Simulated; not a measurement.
The calculation's input:

```
crystal:
  lattice:
    - [0.0, 2.468721108, 2.468721108]
    - [2.468721108, 0.0, 2.468721108]
    - [2.468721108, 2.468721108, 0.0]
  atoms:
    - { symbol: Tb, position: [0.0, 0.0, 0.0] }
    - { symbol: "N", position: [0.5, 0.5, 0.5] }
basis:
  ecutwfc: 690
kpoints:
  mp_grid: { grid: [20, 20, 20] }
hamiltonian:
  xc: pbe
  pseudopotentials:
    kind: paw
    paw: { Tb: "pseudopotentials/pbe/nc/lanthanide_3plus/Tb.nc.paw" }
scf:
  occupations: { method: gaussian, width: 0.1 }
output:
  forces: true
  stress: true
  eigenvalues: true
  write_density: true
  write_potential: true
  elf: true
  volumetric_format: npy
relax:
  adjacent_minimum: "off"
  f_tol: 0.01
  max_steps: 80
  cell: { stress_tol: 0.05 }
```

Command:

```sh
dft run input.yaml --threads 1 --pin off --max-ram 2560MiB --backend cpu --events-out ev --progress --plain --runs-dir out
```

Below, planes, directions and counts refer to the conventional cell (a = 4.94 Å, b = 4.94 Å, c = 4.94 Å, α = 90.00°, β = 90.00°, γ = 90.00°).

Space group Fm-3m; a structure generated by program, which may or may not match a known phase; computed without spin polarisation; no Hubbard U on the f states and no spin–orbit coupling.

Level of theory: DFT PBE, scalar-relativistic, plane waves, PAW; 4f electrons in the core of a trivalent norm-conserving potential.

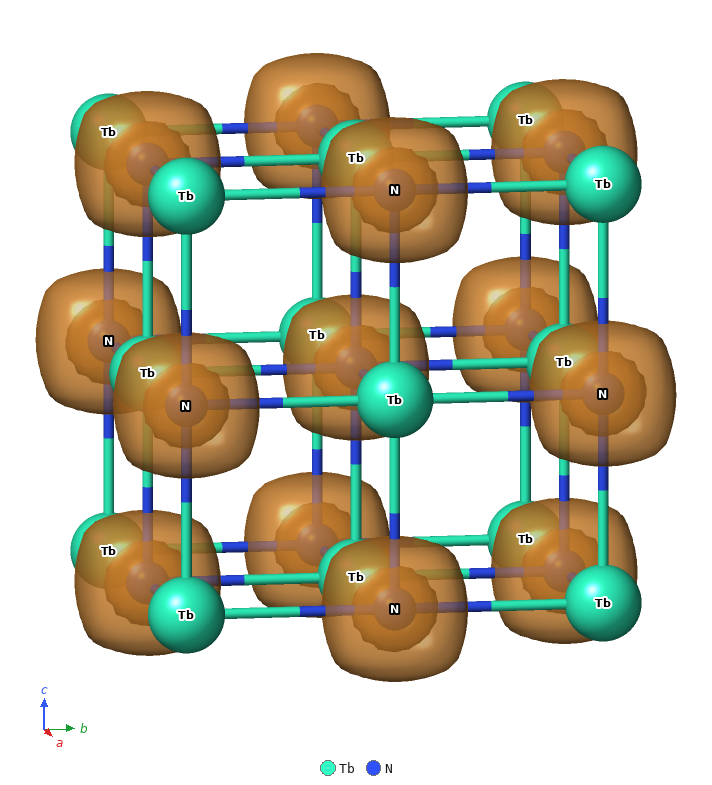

TbN. Isosurface of the ELF at 0.75 (orange), seen slightly off an axis. Only the valence region is drawn (cores and ρ < 0.01 e/Å³ removed). Sticks mark near contacts.

Core electrons are replaced by pseudopotentials, and the valence fields are smoothed inside the atomic spheres.

Q: Describe the localisation domains.

A: At this value the surface marks out four regions wrapped around N (the valence shell of each), counted in one cell of 8 atoms. Any copies at cell faces, edges or corners count once. Along the contacts the grid gives the following. Tb–N (2.47 Å): the ELF peaks at about 0.80 in the valence shell of N, 0.7 Å from its nucleus, and drops to about 0.15 between the two atoms; no localised pair shows between them.

Timing: the PBE cell relaxation behind this (2 atoms in its input) needed 51 s of wall time on one thread of Arm Neoverse V2, with a peak memory of 0.45 GiB. The host was shared with other jobs. The program was a development build.
